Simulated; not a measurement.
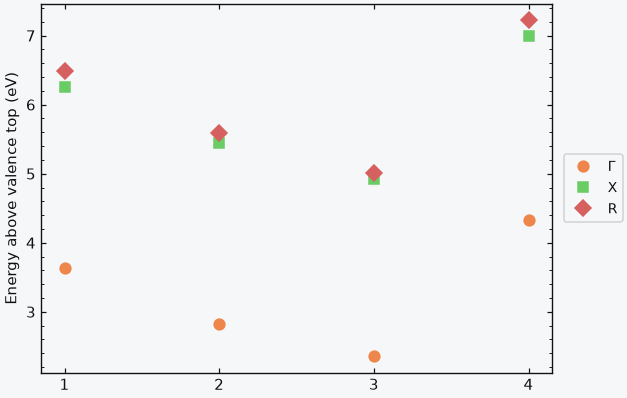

Lowest conduction level at each named k point, counted from the valence-band top at Γ, by several methods on one cell of AlGa₃N₄ (ordered alloy on zincblende lattice), space group P-43m (No. 215), 8 atoms in the cell, relaxed with r2SCAN; cubic a = 4.465 Å. All runs are without spin-orbit coupling and carry no moments. The cell is at 6 GPa in PBE.

Which column is which method? They are PBE, r2SCAN, HSE06 and PBE0.

Answer. 1 is HSE06; 2 is r2SCAN; 3 is PBE; 4 is PBE0.

```csv
method,program,Γ (eV),X (eV),R (eV)
PBE,unnamed code,2.36,4.92,5.01
r2SCAN,unnamed code,2.82,5.45,5.59
HSE06,unnamed code,3.63,6.25,6.49
PBE0,unnamed code,4.33,6.99,7.22
```

Does PBE0 shift these levels rigidly from PBE?

Answer. The shifts are +1.97 eV at Γ, +2.07 eV at X and +2.21 eV at R, and at points that aren't plotted +2.38 eV (M): over the named points that both runs hold, a spread of 0.41 eV on a mean of 2.16 eV, so one shift describes them only roughly.

Settings. PBE: built-in PAW set, 6×6×6 k mesh, 420 eV cutoff, Fermi-Dirac smearing of 0.02 eV. r2SCAN: built-in PAW set, 6×6×6 k mesh, 500 eV cutoff, fixed occupations. HSE06: built-in PAW set, 4×4×4 k mesh, 420 eV cutoff, fixed occupations. PBE0: built-in PAW set, 4×4×4 k mesh, 420 eV cutoff, fixed occupations.

The cell was built by a generator and needn't be a form met in nature. r2SCAN, HSE06 and PBE0: the PAW data sets were made with another functional. LDA, GGA and most meta-GGA functionals understate gaps. HSE06 and PBE0: the k mesh is thin for exact exchange.

Wall time of the runs with 8 atoms in the input: PBE band structure, 4.3 s; r2SCAN single point, 5.1 s; PBE0 single point, 41 s; HSE06 single point, 42 s. They ran on 4 threads of Arm Neoverse V2. Launch command: `dft run input.yaml --threads 4 --pin off --max-ram 6451MiB --backend cpu --events-out ev --progress --plain --runs-dir out`. The times give a sense of scale, and aren't a controlled comparison. The hosts were shared with other jobs. The program was a development build.
